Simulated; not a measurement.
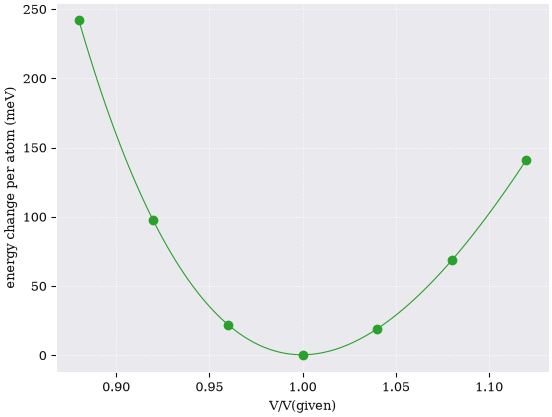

The figure shows the energy change per atom against V/V(given).

Method: plane-wave DFT, scalar-relativistic PAW made under PBE with cores redone for the functional, no dispersion; the given relaxed cell is scaled uniformly, energy at zero smearing counts from the unscaled cell, pressure at the given Fermi-Dirac smearing is positive in compression. Level: r2SCAN, spin-polarised.

> For which of these solids was it computed?
A. Pt, P6_3/mmc (No. 194), 15.3 Å³/atom
B. Ti, P6/mmm (No. 191), 17.1 Å³/atom
C. V, Im-3m (No. 229), 13.3 Å³/atom

A, Pt: energy change per atom from 0 meV to 242 meV, V0 15.34 Å³/atom, B0 263 GPa. The others give: Ti, energy change per atom from 0 meV to 101 meV, V0 17.14 Å³/atom, B0 107 GPa; V, energy change per atom from 0 meV to 141 meV, V0 13.26 Å³/atom, B0 182 GPa.

For Ti, limits of the calculation: the state may not be the lowest or fully settled.

Cost: 21 timed runs behind this (r2SCAN equation of state) took 11 s to 1.8 min of wall time each (median 40 s), on 2 to 4 threads of Arm Neoverse V2 or Intel Xeon Platinum 8259CL (Skylake/Cascade Lake), where recorded. Some hosts were shared, and the program was a development build.
